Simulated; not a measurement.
```
Cu O
1.0
     5.92601    0.00000    0.00000
    -2.96300    5.13207    0.00000
     0.00000    0.00000    6.58738
Cu O
9 6
Cartesian
  1.4815 0.8554 1.0979
  -1.4815 2.5660 3.2937
  1.4815 4.2767 5.4895
  4.4445 0.8554 1.0979
  1.4815 2.5660 3.2937
  -1.4815 4.2767 5.4895
  2.9630 3.4214 1.0979
  2.9630 0.0000 3.2937
  0.0000 1.7107 5.4895
  0.0000 0.0000 1.7323
  2.9630 1.7107 3.9281
  0.0000 3.4214 6.1239
  2.9630 1.7107 0.4635
  0.0000 3.4214 2.6593
  0.0000 0.0000 4.8551
```

Space group R-3m; a structure generated by program, which may or may not match a known phase; computed without spin polarisation.

The calculation used an electronic-structure code, DFT PBE, scalar-relativistic, plane waves, PAW.

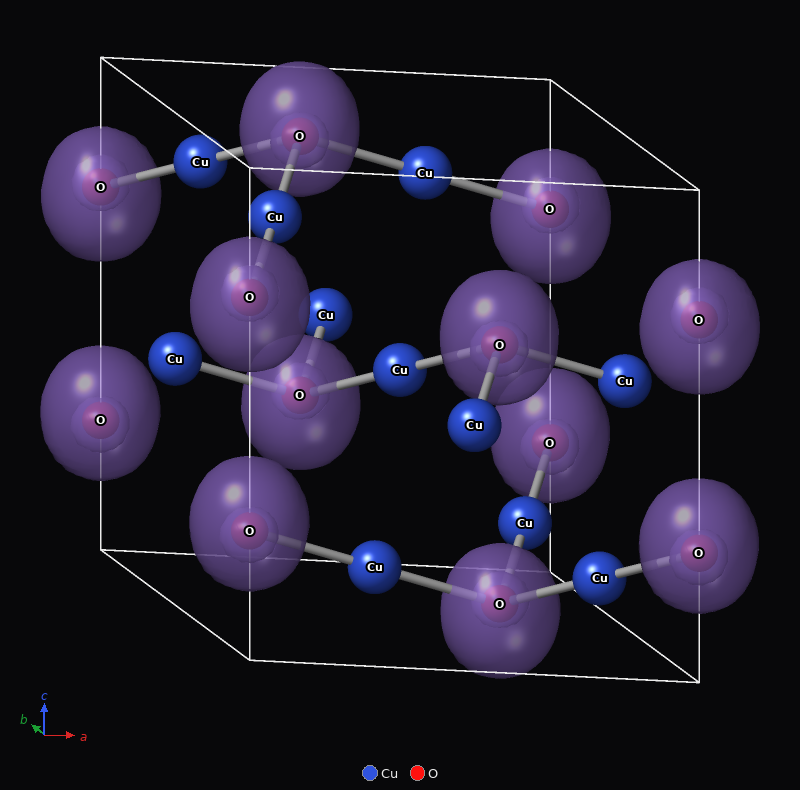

Cu$_{3}$O$_{2}$. Isosurface of the electron localisation function at 0.7 (purple), seen at an oblique angle. Core shells and regions of very low density are left out. Sticks mark near contacts.

In a PAW calculation such maps are meaningful between the atoms, not at the nuclei.

Describe the localisation domains.

Answer. At this value the surface marks out six regions wrapped around O (the valence shell of each), counted in one cell of 15 atoms. Any copies at cell faces, edges or corners count once. Along the contacts the grid gives the following. Cu–O (1.82 Å): the ELF peaks at about 0.80 in the valence shell of O, 0.6 Å from its nucleus, and is about 0.25 at the midpoint: no localised pair shows between them.

What Bader charges does the calculation give?

Answer. Electrons move from Cu towards O. Bader charges: Cu +0.67 and O −1.00 e.

Metal or insulator at this level of theory?

Answer. It has no gap at the Fermi level in this calculation; for some compounds with open d or f shells that is a failure of the functional, or of the magnetic order tried, and not a property.

The PBE single point behind this (5 atoms in its input) took 2.5 min (wall time) on one thread of Intel Xeon Platinum 8488C (Sapphire Rapids), with a peak memory of 0.91 GiB. Launch command: `dft run input.yaml --threads 1 --pin off --max-ram 3072MiB --backend cpu --events-out ev --progress --plain --runs-dir out`. The host was shared with other jobs. The program was a development build.
